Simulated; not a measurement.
**linear V chain, moments started antiparallel: period, moment and channels by functional**

Wanted: the relaxed geometry and the open channels of the linear V chain, moments started antiparallel, by several methods.

Calculated with an electronic-structure code; DFT PBE, plane waves, PAW; relaxation of a chain's period, in the first sound run; inputs show where later runs differ.

**1. The structure**

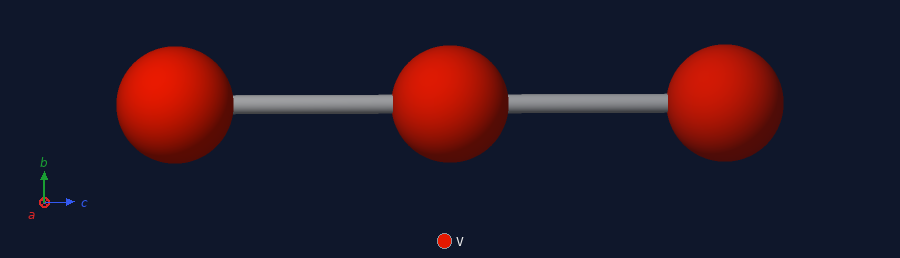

The cell as given, from the side, with the c axis across the page (vanadium red). Some periodic images of atoms are drawn too.

The cell holds 2 atoms: 2 V. Cell: a = 7.500 Å, b = 7.500 Å, c = 5.814 Å, α = 90.0°, β = 90.0°, γ = 90.0°. Vacuum lies along a and b. The structure's axis is c.

**2. The relaxed wire, level PBE, cutoff 420 eV**

Band widths follow the bond lengths, so the chain is relaxed first. The atoms and the third cell vector are free; the box across stays fixed as vacuum. Moments are seeded so that a magnetic state can form if it lies lower. A Fermi-Dirac smearing is set since the result may be a metal. The pressure printed is a third of the stress's trace over the whole box, vacuum included; only the stress along the axis is relaxed.

Contents of input.yaml:

```yaml
crystal:
  lattice:
    - [7.5, 0.0, 0.0]
    - [0.0, 7.5, 0.0]
    - [0.0, 0.0, 5.814]
  atoms:
    - { symbol: V, position: [0.5, 0.5, 0.0], spin: 3.0 }
    - { symbol: V, position: [0.5, 0.5, 0.5], spin: -3.0 }
magnetization:
  spin_polarized: true
kpoints:
  mp_grid: { grid: [1, 1, 14] }
scf:
  occupations: { method: fermi_dirac, width: 0.05 }
hamiltonian:
  xc: pbe
relax:
  cell: { fix: [a, b, alpha, beta, gamma] }
  max_steps: 60
```

On the command line:

```bash
> dft run input.yaml --threads 4 --pin off --max-ram 8192MiB --backend cpu --events-out ev --progress --plain --runs-dir out
```

Numbers of over 12 decimals in the logs are rounded to 6 here.

The program printed:

```text
Engine: dft, aarch64-unknown-linux-gnu
Pseudopotentials: kind: paw
Pseudopotential: V, paw, valence charge 13, recommended cutoff 420 eV (normal), V.paw
Functional definition: PBE
  parameter kappa = 0.804
  parameter beta = 0.066725
  exchange = pbe_x(kappa = kappa, mu = beta*pi^2/3)
  correlation = pbe_c(beta = beta)
Crystal: 2 atoms, lattice volume = 327.038 Å³
Basis set: ecut = 420 eV, 6411 PW (Γ), exchange–correlation on 108×108×80 points (8 copies of the dense FFT grid, shifted against one another)
Bands: 20, of which v1, the nominal top of the filled ones, is band 13 counted from 1 (12 counted from 0)
Symmetry: 16 space group operations
Space group: P4/mmm (ITA 123), of the structure as read, at distance tolerance 6.9e-5 Å
Magnetic group: BNS 123.348 (UNI 1008), of the structure as read, at distance tolerance 6.9e-5 Å
k-points: 8 of 14
Non-local potential: V, projectors of the file, l = 0: 3, l = 1: 2, l = 2: 3, l = 3: 1
PAW form: soft (Blöchl's): semilocal exchange-correlation on the pseudo side does not see the compensation charge
PAW one-centre angular grid: V, 590 points (default); XC on 64 Gauss nodes
Initial density: superposition of atomic densities (neutral atoms: chi_scale 0, normalization atom)
Starting moments: Σ|m| = 6 μB on 2 of 2 sites
Starting magnetic order: antiferromagnet; a translation exchanges its spin sublattices: spin-degenerate at every k-point
Initial wavefunctions: pseudopotential atomic-orbital guess
Functional: x = pbe(κ = 0.804, μ = 0.219515), c = pbe(β = 0.066725)
SCF iter   1: F=—  HF=-5814.952703 eV  |F-HF|=—  |Δ(HF+E_count)|=         —  Δρ=1.67e-2 (↑1.67e-2 ↓1.67e-2)  dr2=3.84e0  dr2_m=2.35e-1  M=0.000 μB ∫|m|=6.682 μB  β_m=0.30  ethr=3.10e-3  ⟨swp⟩=5.6  Hψ=725  notcnv=0
Mixer restart at iter 1: flushing history
preconditioner: auto → LDOS  [metal: Δε(μ)=0.016 eV  Ē_g=2.091 eV  σ=0.050 eV  W_gap=0.08  n_scr=30 (ndim 8)  ℏωp=6.5 eV  f_vac=0.594  D(μ)=29.31/eV (n_scr^D=354)]
spin=Collinear: LDOS preconditioning applied to the charge; magnetization (m = ρ↑ − ρ↓) channel mixes plain (no charge-response kernel on spin).
SCF iter   2: F=—  HF=-5815.377598 eV  |F-HF|=—  |Δ(HF+E_count)|=   4.25e-1  Δρ=1.04e-2 (↑1.04e-2 ↓1.04e-2)  dr2=1.74e0  dr2_m=9.65e-2  M=0.000 μB ∫|m|=6.723 μB  β_m=0.56  ethr=3.10e-3  ⟨swp⟩=2.4  Hψ=313  notcnv=0  defer=5
SCF iter   3: F=—  HF=-5816.151496 eV  |F-HF|=—  |Δ(HF+E_count)|=   7.74e-1  Δρ=6.49e-3 (↑6.49e-3 ↓6.49e-3)  dr2=1.27e-1  dr2_m=6.12e-2  M=0.000 μB ∫|m|=6.925 μB  β_m=0.78  ethr=3.10e-3  ⟨swp⟩=3.8  Hψ=424  notcnv=0  defer=9
SCF iter   4: F=—  HF=-5816.379120 eV  |F-HF|=—  |Δ(HF+E_count)|=         —  Δρ=3.08e-3 (↑3.08e-3 ↓3.08e-3)  dr2=4.24e-2  dr2_m=1.28e-2  M=0.000 μB ∫|m|=6.989 μB  β_m=0.78  ethr=4.87e-4  ⟨swp⟩=3.2  Hψ=320  notcnv=0  defer=9
Mixer restart at iter 4: flushing history
SCF iter   5: F=—  HF=-5816.399677 eV  |F-HF|=—  |Δ(HF+E_count)|=   2.06e-2  Δρ=1.66e-3 (↑1.66e-3 ↓1.66e-3)  dr2=9.45e-3  dr2_m=4.04e-3  M=0.000 μB ∫|m|=7.068 μB  β_m=0.89  ethr=1.63e-4  ⟨swp⟩=2.5  Hψ=307  notcnv=0  defer=9
SCF iter   6: F=—  HF=-5816.420308 eV  |F-HF|=—  |Δ(HF+E_count)|=   2.06e-2  Δρ=9.96e-4 (↑9.96e-4 ↓9.96e-4)  dr2=4.01e-3  dr2_m=1.34e-3  M=0.000 μB ∫|m|=7.070 μB  β_m=0.94  ethr=3.64e-5  ⟨swp⟩=2.2  Hψ=324  notcnv=0  defer=10
SCF iter   7: F=—  HF=-5816.426495 eV  |F-HF|=—  |Δ(HF+E_count)|=   6.19e-3  Δρ=2.50e-4 (↑2.50e-4 ↓2.50e-4)  dr2=3.98e-4  dr2_m=7.19e-5  M=0.000 μB ∫|m|=7.109 μB  β_m=0.91  ethr=1.54e-5  ⟨swp⟩=2.0  Hψ=302  notcnv=0  defer=10
SCF iter   8: F=—  HF=-5816.426731 eV  |F-HF|=—  |Δ(HF+E_count)|=   2.36e-4  Δρ=7.63e-5 (↑7.63e-5 ↓7.63e-5)  dr2=1.67e-5  dr2_m=8.52e-6  M=0.000 μB ∫|m|=7.104 μB  β_m=0.96  ethr=1.53e-6  ⟨swp⟩=2.0  Hψ=304  notcnv=0  defer=10
SCF iter   9: F=—  HF=-5816.426764 eV  |F-HF|=—  |Δ(HF+E_count)|=   3.30e-5  Δρ=3.97e-5 (↑3.97e-5 ↓3.97e-5)  dr2=9.23e-6  dr2_m=1.77e-6  M=0.000 μB ∫|m|=7.101 μB  β_m=0.91  ethr=6.42e-8  ⟨swp⟩=2.0  Hψ=260  notcnv=0  defer=10
SCF iter  10: F=—  HF=-5816.426767 eV  |F-HF|=—  |Δ(HF+E_count)|=   3.45e-6  Δρ=7.91e-6 (↑7.91e-6 ↓7.91e-6)  dr2=3.86e-7  dr2_m=3.52e-8  M=0.000 μB ∫|m|=7.102 μB  β_m=0.95  ethr=3.55e-8  ⟨swp⟩=2.1  Hψ=234  notcnv=0  defer=10
SCF iter  11: F=—  HF=-5816.426768 eV  |F-HF|=—  |Δ(HF+E_count)|=   6.81e-7  Δρ=1.82e-6 (↑1.82e-6 ↓1.82e-6)  dr2=9.10e-9  dr2_m=3.20e-9  M=0.000 μB ∫|m|=7.102 μB  β_m=0.98  ethr=1.49e-9  ⟨swp⟩=2.5  Hψ=232  notcnv=0  defer=10
SCF iter  12: F=-5816.426768 eV  HF=-5816.426768 eV  |F-HF|=2.77e-8  |Δ(HF+E_count)|=   4.38e-8  Δρ=1.43e-6 (↑1.43e-6 ↓1.43e-6)  dr2=6.65e-9  dr2_m=2.87e-9  M=0.000 μB ∫|m|=7.102 μB  ethr=3.50e-11  ⟨swp⟩=1.6  Hψ=457  notcnv=0
SCF 1 converged in 12 iterations: F = -5816.426768 eV  dr2 = 6.65e-9
  greatest PAW one-centre occupation: 0.999 electrons in one spin orbital (limit 2), on the V atom at site 1 (counted from 0), in its partial waves of l = 0
relax step   1: F+E_penalty+E_count = -5816.42676806 eV  Δ(F+E_penalty+E_count) = +0.000e0 eV  max|allowed force component| = 0.000e0 eV/Å  Δτ_max = 0.0000 Å  P = -0.827 GPa  Ω = 327.038 Å³  fix = [a, b, alpha, beta, gamma]  reactions: a -0.275, b -0.275 GPa  (12 SCF iters, dr2 threshold 1.00e-7 eV, accepted)
Crystal: 2 atoms, lattice volume = 315.079 Å³
Basis set: ecut = 420 eV, 6195 PW (Γ), exchange–correlation on 108×108×80 points (8 copies of the dense FFT grid, shifted against one another)
Initial density: handed on by an earlier stage of this run
Starting moments: Σ|m| = 6 μB on 2 of 2 sites; this step starts from the density that it was given
Initial wavefunctions: those handed on with the density
iter 1 solved again at ethr=5.99e-5 eV; its pass at ethr=3.10e-3 eV (dr2=1.56e-2 eV) is discarded
SCF iter   1: F=—  HF=-5816.574893 eV  |F-HF|=—  |Δ(HF+E_count)|=         —  Δρ=2.56e-3 (↑2.56e-3 ↓2.56e-3)  dr2=1.67e-2  dr2_m=1.48e-2  M=0.000 μB ∫|m|=6.855 μB  β_m=0.30  ethr=5.99e-5  ⟨swp⟩=1.0  Hψ=928  notcnv=0
preconditioner: auto → Resta (q_TF=auto, 1.800 Å⁻¹)  ε∞=9.6  [insulator: Δε(μ)=0.126 eV  Ē_g=2.256 eV  σ=0.050 eV  W_gap=0.56  n_scr=30 (ndim 8)  ℏωp=6.6 eV  f_vac=0.625  D(μ)=4.95/eV (n_scr^D=30)  ε∞_Penn≈9.6  vacuum switching on, ρ_ref=3.7e-4 e/Å³]
spin=Collinear: Resta preconditioning applied to the charge; magnetization (m = ρ↑ − ρ↓) channel mixes plain (no charge-response kernel on spin).
SCF iter   2: F=—  HF=-5816.570602 eV  |F-HF|=—  |Δ(HF+E_count)|=   4.29e-3  Δρ=1.64e-3 (↑1.64e-3 ↓1.64e-3)  dr2=8.05e-3  dr2_m=5.95e-3  M=0.000 μB ∫|m|=6.863 μB  β_m=0.56  ethr=5.99e-5  ⟨swp⟩=2.0  Hψ=196  notcnv=0
[...]
SCF 3 converged in 10 iterations: F = -5816.753374 eV  dr2 = 2.83e-9
relax step   3: F+E_penalty+E_count = -5816.75337389 eV  Δ(F+E_penalty+E_count) = -1.837e-1 eV  max|allowed force component| = 0.000e0 eV/Å  Δτ_max = 0.0000 Å  P = -0.793 GPa  Ω = 299.136 Å³  energy of the carried Pulay correction = +9.117e-4 eV  fix = [a, b, alpha, beta, gamma]  reactions: a -0.297, b -0.297 GPa  (10 SCF iters, dr2 threshold 2.00e-7 eV, accepted)
[...]
relax step   4: F+E_penalty+E_count = -5816.92142503 eV  Δ(F+E_penalty+E_count) = -1.681e-1 eV  max|allowed force component| = 0.000e0 eV/Å  Δτ_max = 0.0000 Å  P = -0.722 GPa  Ω = 283.193 Å³  energy of the carried Pulay correction = +1.480e-3 eV  fix = [a, b, alpha, beta, gamma]  reactions: a -0.311, b -0.311 GPa  (9 SCF iters, dr2 threshold 2.00e-7 eV, accepted)
[...]
relax step   5: F+E_penalty+E_count = -5817.05821735 eV  Δ(F+E_penalty+E_count) = -1.368e-1 eV  max|allowed force component| = 0.000e0 eV/Å  Δτ_max = 0.0000 Å  P = -0.583 GPa  Ω = 266.841 Å³  energy of the carried Pulay correction = +2.103e-3 eV  fix = [a, b, alpha, beta, gamma]  reactions: a -0.322, b -0.322 GPa  (8 SCF iters, dr2 threshold 2.00e-7 eV, accepted)
[...]
relax step   6: F+E_penalty+E_count = -5817.12860303 eV  Δ(F+E_penalty+E_count) = -7.039e-2 eV  max|allowed force component| = 0.000e0 eV/Å  Δτ_max = 0.0000 Å  P = -0.270 GPa  Ω = 250.490 Å³  energy of the carried Pulay correction = +2.769e-3 eV  fix = [a, b, alpha, beta, gamma]  reactions: a -0.333, b -0.333 GPa  (9 SCF iters, dr2 threshold 2.00e-7 eV, accepted)
[...]
relax step   7: F+E_penalty+E_count = -5817.12951804 eV  Δ(F+E_penalty+E_count) = -9.150e-4 eV  max|allowed force component| = 0.000e0 eV/Å  Δτ_max = 0.0000 Å  P = -0.228 GPa  Ω = 248.786 Å³  energy of the carried Pulay correction = +2.841e-3 eV  fix = [a, b, alpha, beta, gamma]  reactions: a -0.334, b -0.334 GPa  (8 SCF iters, dr2 threshold 5.20e-8 eV, accepted)
Basis set: ecut = 420 eV, 4935 PW (Γ), exchange–correlation on 108×108×60 points (8 copies of the dense FFT grid, shifted against one another)
Initial wavefunctions: pseudopotential atomic-orbital guess (no wavefunctions were taken with the density)
iter 1 solved again at ethr=1.64e-7 eV; its pass at ethr=3.10e-3 eV (dr2=4.28e-5 eV) is discarded
SCF iter   1: F=—  HF=-5817.127570 eV  |F-HF|=—  |Δ(HF+E_count)|=         —  Δρ=7.81e-5 (↑7.81e-5 ↓7.81e-5)  dr2=1.05e-5  dr2_m=2.34e-6  M=0.000 μB ∫|m|=4.772 μB  β_m=0.65  ethr=1.64e-7  ⟨swp⟩=3.4  Hψ=1156  notcnv=0
preconditioner: auto → LDOS  [metal: Δε(μ)=0.039 eV  Ē_g=2.666 eV  σ=0.050 eV  W_gap=0.18  n_scr=8 (ndim 8)  ℏωp=7.4 eV  f_vac=0.636  D(μ)=5.27/eV (n_scr^D=38)]
spin=Collinear: LDOS preconditioning applied to the charge; magnetization (m = ρ↑ − ρ↓) channel mixes plain (no charge-response kernel on spin).
SCF iter   2: F=—  HF=-5817.127511 eV  |F-HF|=—  |Δ(HF+E_count)|=   5.95e-5  Δρ=8.05e-5 (↑8.05e-5 ↓8.05e-5)  dr2=5.20e-5  dr2_m=3.78e-6  M=0.000 μB ∫|m|=4.770 μB  β_m=0.37  ethr=4.05e-8  ⟨swp⟩=2.0  Hψ=291  notcnv=0
SCF iter   3: F=—  HF=-5817.127502 eV  |F-HF|=—  |Δ(HF+E_count)|=   8.61e-6  Δρ=5.31e-5 (↑5.31e-5 ↓5.31e-5)  dr2=2.04e-5  dr2_m=1.32e-6  M=0.000 μB ∫|m|=4.771 μB  β_m=0.62  ethr=4.05e-8  ⟨swp⟩=3.0  Hψ=289  notcnv=0
SCF iter   4: F=—  HF=-5817.127494 eV  |F-HF|=—  |Δ(HF+E_count)|=   8.16e-6  Δρ=1.40e-5 (↑1.40e-5 ↓1.40e-5)  dr2=1.03e-6  dr2_m=1.22e-7  M=0.000 μB ∫|m|=4.772 μB  β_m=0.81  ethr=4.05e-8  ⟨swp⟩=2.0  Hψ=199  notcnv=0
SCF iter   5: F=—  HF=-5817.127500 eV  |F-HF|=—  |Δ(HF+E_count)|=   6.06e-6  Δρ=3.81e-6 (↑3.81e-6 ↓3.81e-6)  dr2=2.06e-7  dr2_m=1.52e-9  M=0.000 μB ∫|m|=4.772 μB  β_m=0.74  ethr=3.96e-9  ⟨swp⟩=2.0  Hψ=229  notcnv=0
SCF iter   6: F=—  HF=-5817.127501 eV  |F-HF|=—  |Δ(HF+E_count)|=   8.77e-7  Δρ=9.89e-7 (↑9.89e-7 ↓9.89e-7)  dr2=1.70e-9  dr2_m=1.81e-9  M=0.000 μB ∫|m|=4.772 μB  β_m=0.82  ethr=7.92e-10  ⟨swp⟩=2.0  Hψ=203  notcnv=0
SCF iter   7: F=—  HF=-5817.127502 eV  |F-HF|=—  |Δ(HF+E_count)|=   5.93e-7  Δρ=2.20e-7 (↑2.20e-7 ↓2.20e-7)  dr2=4.71e-10  dr2_m=2.71e-11  M=0.000 μB ∫|m|=4.772 μB  β_m=0.80  ethr=6.52e-12  ⟨swp⟩=3.0  Hψ=280  notcnv=0
SCF iter   8: F=—  HF=-5817.127501 eV  |F-HF|=—  |Δ(HF+E_count)|=   1.04e-7  Δρ=4.14e-8 (↑4.13e-8 ↓4.14e-8)  dr2=9.82e-12  dr2_m=1.29e-12  M=0.000 μB ∫|m|=4.772 μB  β_m=0.80  ethr=1.81e-12  ⟨swp⟩=2.0  Hψ=205  notcnv=0
SCF iter   9: F=-5817.127501 eV  HF=-5817.127501 eV  |F-HF|=0.00e0  |Δ(HF+E_count)|=   2.81e-8  Δρ=1.20e-8 (↑1.20e-8 ↓1.20e-8)  dr2=4.70e-13  dr2_m=1.12e-13  M=0.000 μB ∫|m|=4.772 μB  ethr=1.00e-12  ⟨swp⟩=4.0  Hψ=589  notcnv=0
SCF 8 converged in 9 iterations: F = -5817.127501 eV  dr2 = 4.70e-13
relax step   8: F+E_penalty+E_count = -5817.12750144 eV  Δ(F+E_penalty+E_count) = +2.017e-3 eV  max|allowed force component| = 0.000e0 eV/Å  Δτ_max = 0.0000 Å  P = -0.230 GPa  Ω = 248.786 Å³  fix = [a, b, alpha, beta, gamma]  reactions: a -0.334, b -0.334 GPa  stress off target by 2.01e-2 GPa on what of the cell is left free  SCF on the basis re-selected at this cell (its energy is not comparable with the rows above)  (9 SCF iters)
basis re-selected at this cell: Δ(F+E_penalty+E_count) = +2.017e-3 eV, ΔP = -0.002 GPa vs the last step (what re-selecting the basis moved, of the pressure what is left beyond the Pulay correction that the steps carried, after the strain that the cell walked since its last selection, with what the two solves' SCF thresholds leave and, on support functions, any second-order correction that the steps lacked; it is no measure of the basis error at this ecutwfc). The dense FFT grid was sized anew with the basis: this SCF ran on 54×54×30 points, the steps before it on 54×54×40, so part of this shift can come from that change (see relax.cell in the input reference). [rest of the remark cut]
SCF converged after 9 iterations
Magnetization: 0.0000 μB (13.0000 up, 13.0000 down)
Absolute magnetization: 4.7725 μB (∫|ρ↑−ρ↓|, with the PAW one-centre terms)
Spin contamination: 1.8547 ħ² per cell (⟨S²⟩ above its minimum at these occupations)
Per-site moments (μB) at R_I (Å): [(1.742329, 0.912217), (-1.742329, 0.912217)]
Free energy (F): -5817.127501 eV
Harris-Foulkes:  -5817.127501 eV  (|F-HF|=0.00e0)
Internal energy: -5817.087127 eV  (E = F + TS)
E sigma→0 (E₀):  -5817.107314 eV
Entropy (-TS):   -0.040375 eV (-20.187 meV/atom)
Fermi energy:    -1.468236 eV
--- Per-component energies (eV) ---
  E_band       = -748.583821
  E_kinetic    = 669.570693
  E_local      = -6333.272117  (includes V_loc(G=0)·N_el)
  E_nonlocal   = -72.497608
  E_hartree    = 2860.249892
  E_xc         = -252.712144
  E_vxc        = -319.495038  (∫ρ·V_xc dr)
  E_paw        = -2236.801918  (= ΣΔE_a)
  E_vpaw       = -413.390076  (= ΣTr[D̂ρ^β])
  E_aug_tail   = 0.000556  (compensation charges beyond the density's cutoff)
  E_ewald      = -451.624481
  E_smearing   = -0.040375  (= −TS)
  E_closure    = 0.000000  (closes the sum)
  Σ components = -5817.127501   (vs F -5817.127501, Δ=0.00e0)
--- Forces (eV/Å), atoms counted from 1 ---
  atom   1  V      0.00000000     0.00000000     0.00000000
  atom   2  V      0.00000000     0.00000000     0.00000000
  max |Σ_I F_I| component: 1.51e-28 eV/Å
--- Stress (GPa, compression-positive) ---
       -0.334434       0.000000       0.000000
        0.000000      -0.334434       0.000000
        0.000000       0.000000      -0.020130
  P = ⅓ Tr σ = -0.2297 GPa (-2.297 kbar)
--- Relaxed structure (7 steps of the walk, 7 accepted, 1 SCFs on fresh bases) ---
  F+E_penalty+E_count = -5817.12750144 eV   max|allowed force component| = 0.000e0 eV/Å   (the final SCF, on the basis selected at the relaxed cell)
  cell:  # Å, volume = 248.7863 Å³
    - [7.5, 0.0, 0.0]
    - [0.0, 7.5, 0.0]
    - [0.0, 0.0, 4.422868]
  atoms:
    - { symbol: V, position: [0.5, 0.5, 0.0] }
    - { symbol: V, position: [0.5, 0.5, 0.5] }
```

Wall time 9.5 s (4 threads of Arm Neoverse V2, shared host); peak memory 0.6 GiB.

Step by step:

```tsv
step	energy less that of the first step (eV)	largest force component (eV/Å)	pressure (GPa)	volume (Å³)
1	0.0000	0.0000	-0.83	327.04
2	-0.1429	0.0000	-0.82	315.08
3	-0.3266	0.0000	-0.79	299.14
4	-0.4947	0.0000	-0.72	283.19
5	-0.6314	0.0000	-0.58	266.84
6	-0.7018	0.0000	-0.27	250.49
7	-0.7027	0.0000	-0.23	248.79
8*	-0.7007	0.0000	-0.23	248.79
```

Relaxation steps marked * repeat the geometry before them on a plane-wave basis chosen anew for their cell, so energy and pressure can jump there.

The run keeps the 16 symmetry operations that it works with, so distortions that break them were not tested.

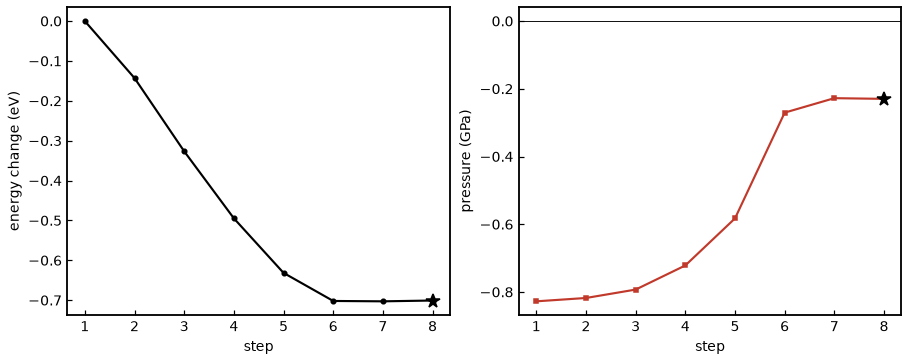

Energy and pressure along the relaxation. Stars mark steps on a basis chosen anew.

```tsv
cell as run	before	after	change
c (Å)	5.814	4.423	-23.9 %
```

Final coordinates:

```xyz
2
Lattice="7.5000 0.0000 0.0000 0.0000 7.5000 0.0000 0.0000 0.0000 4.4229" Properties=species:S:1:pos:R:3
V     3.7500    3.7500    0.0000
V     3.7500    3.7500    2.2114
```

This step gave:

```yaml
energy_at_zero_smearing: -5817.1073 eV
absolute_moment: 4.773 μB
cell_length_along_the_wire: 4.423 Å
```

Site moment by atom:

```tsv
atom	site moment (μB)
V1	1.74
V2	-1.74
```

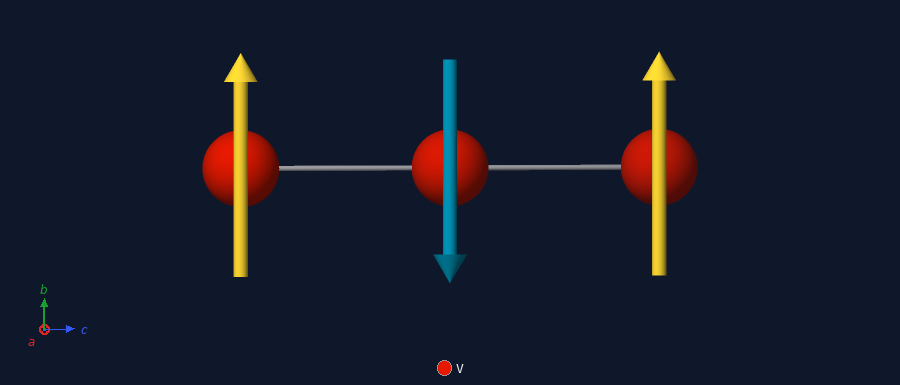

Site moment as arrows, the longest 1.74 μB. Up and down stand for the sign. Arrows give size and sign along the axis of quantisation, drawn up and down the page. The two directions have two colours. Some periodic images of atoms are drawn too.

The cell's length comes to 4.423 Å with an absolute moment of 4.77 μB a cell. That is -24 % against the start, more than a small adjustment.

[end of part 1 of 4]

[Logs are printed without paths, hosts, clocks, repeated set-up lines and the standing remarks that a program may print on its own settings, such as how far it seeks lower states.]

[Hosts, paths, dates, database ids (printed as entryN), source tags and the programs' standing remarks are cut or masked in the printed files.]
